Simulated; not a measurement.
SmBi

```xyz
12
Lattice="3.2874 0.0000 3.2874 -3.2874 3.2874 0.0000 -13.1497 -13.1497 13.1497" Properties=species:S:1:pos:R:3 pbc="T T T"
Sm   -3.2875    0.0000    3.2875
Sm   -6.5749   -6.5749    6.5749
Sm   -9.8622   -9.8623   13.1497
Bi   -3.2874   -3.2874    3.2874
Bi   -6.5748   -6.5748    9.8623
Bi  -13.1498   -9.8623   13.1498
Sm    0.0000    0.0000    0.0000
Sm   -3.2874   -3.2874    6.5748
Sm   -9.8624   -6.5749    9.8623
Bi    0.0001    0.0000    3.2874
Bi   -6.5749   -3.2875    6.5749
Bi   -9.8623   -9.8623    9.8623
```

Space group Fm-3m; started from the rocksalt prototype; the SCF solution may not be the lowest one; no Hubbard U on the f states and no spin–orbit coupling; spin-polarised.

Computed with DFT PBE, scalar-relativistic, plane waves, PAW.

The density is the valence pseudo-density of a PAW calculation; it isn't the true density close to the nuclei.

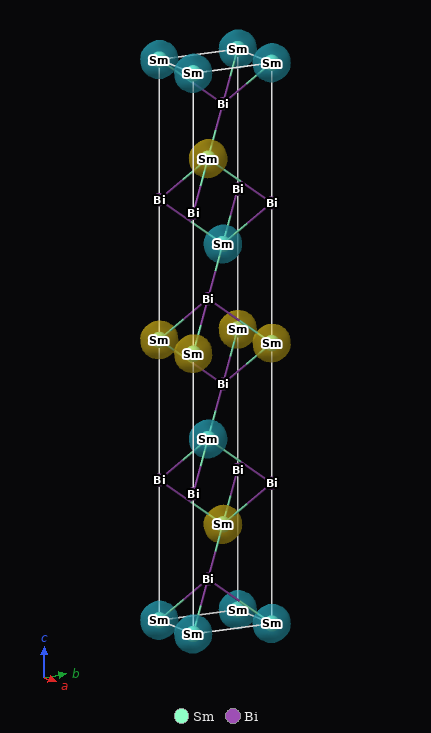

Figure 1. Isosurfaces of the magnetisation density (up minus down) at +0.5 (yellow) and −0.5 e/Å³ (cyan), seen slightly off an axis. Sticks mark near contacts.

Q: Which atoms carry the moments, and with what signs?

A: The largest spin moments sit on Sm: +5.6 μB (×3) and −5.6 μB (×3) in one cell of 12 atoms: antiferromagnetic in this solution, which needn't be the ground state, with some nearest magnetic neighbours parallel and some opposed. The cell of the calculation (4 atoms) carries 0.0 μB of net spin moment.

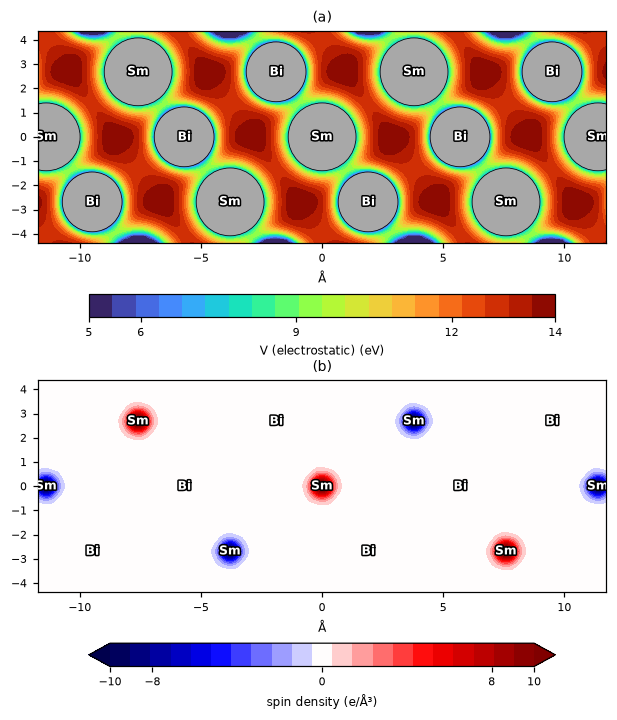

Figure 2. (a) electrostatic potential energy of an electron; (b) spin density on the (110) plane of the cell of the magnetic structure. Grey discs cover the atomic cores in the potential map.

Q: Describe what can be read from this map.

A: The plane passes through Sm and Bi nuclei. The largest spin moments sit on Sm: +5.6 μB (×3) and −5.6 μB (×3) in one cell of 12 atoms: antiferromagnetic in this solution, which needn't be the ground state, with some nearest magnetic neighbours parallel and some opposed. The cell of the calculation (4 atoms) carries 0.0 μB of net spin moment. Outside the cores the potential energy rises away from the atoms and is highest about 2.8 Å from the nearest atoms; its zero is arbitrary.

Q: How much charge does the calculation move between the atoms?

A: Electrons move from Sm towards Bi. Bader charges: Sm +1.30 and Bi −1.30 e.

Cost: the run behind this (4 atoms in its input, 2 SCF iterations) needed 3.7 min of wall time on 2 threads of Arm Neoverse V2, with a peak memory of 2.1 GiB. Launch command: `dft run input.yaml --threads 2 --pin off --max-ram 2662MiB --backend cpu --events-out ev --progress --plain --runs-dir out`. The host was shared with other jobs. The program was a development build.
